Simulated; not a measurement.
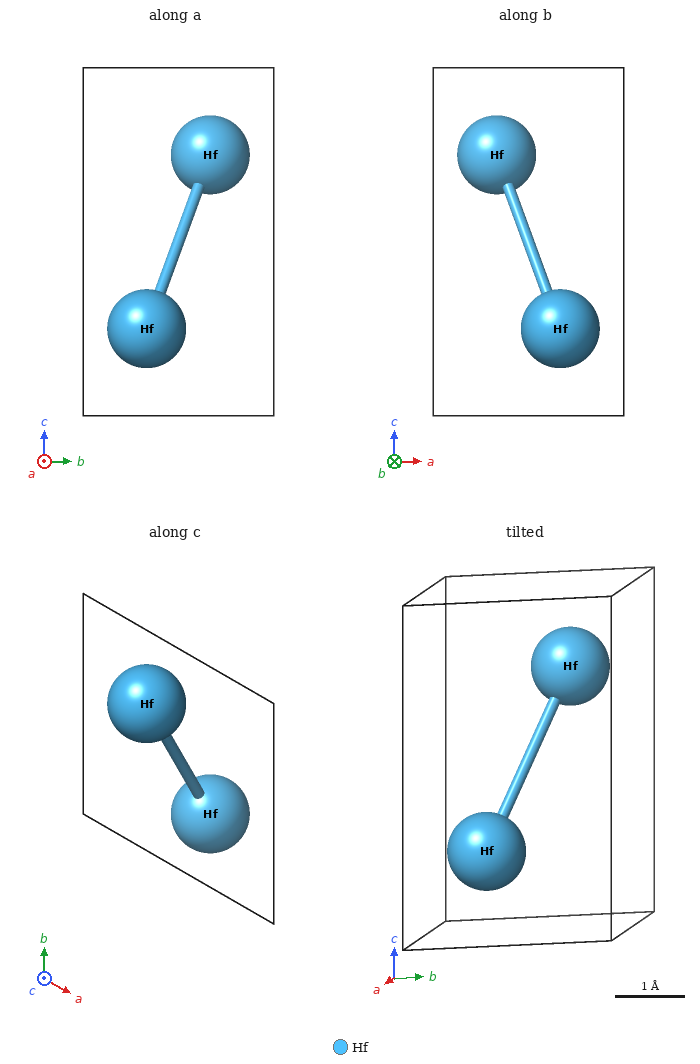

Crystal structure, ball-and-stick style, seen along the a axis, along the b axis, along the c axis and slightly off an axis. The lines enclose the conventional unit cell; boundary atoms appear with their images.

Lattice parameters: a = 3.200 Å, b = 3.200 Å, c = 5.049 Å, α = 90.00°, β = 90.00°, γ = 120.00°. Put a along x and b in the xy plane.

> From the views, write a POSCAR file.

```
Hf
1.0
     3.200    0.000    0.000
    -1.600    2.772    0.000
     0.000    0.000    5.049
Hf
2
Direct
  0.3333 0.6667 0.7500
  0.6667 0.3333 0.2500
```

The model was built from the standard structure of this element. The cell was then set to another volume. It was relaxed at fixed volume with DFT r2SCAN, scalar-relativistic, plane waves, PAW.

Run time: a run of the r2SCAN fixed-volume relaxation behind this (2 atoms in its input) took 31 s (wall time) on 2 threads (processor not recorded). The program was a development build.
